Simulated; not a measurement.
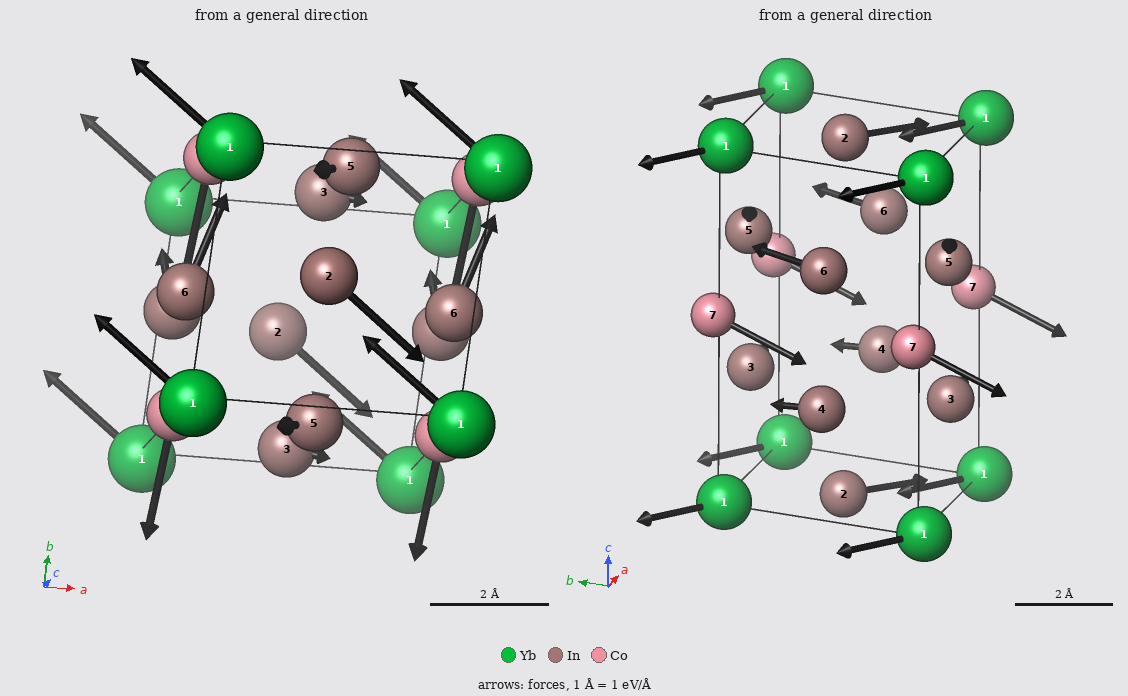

Spheres-only drawing of the structure, looking from two general directions. The simulation cell is outlined; an atom on or near a face, edge or corner is repeated at each equivalent position. The arrows are the computed forces on the atoms.

System: YbIn₅Co. Computational set-up: unnamed code, DFT, PAW plane waves, r2SCAN, plane waves to 500 eV, Brillouin-zone sampling on a 4×4×3 mesh, Fermi-Dirac smearing of 0.1 eV, collinear spins.

**Is this an equilibrium geometry?**

No. The atoms still feel forces of up to about 1.8 eV/Å, far above a usual threshold of 0.01 to 0.03 eV/Å.

What is drawn is a known structure type with the cell strained and the atoms shaken on purpose; it hasn't been relaxed. It went into a calculation with the program.

Run time: the run behind this (7 atoms in its input) took 3.6 min of wall time on one thread (processor not recorded). The program was a development build.
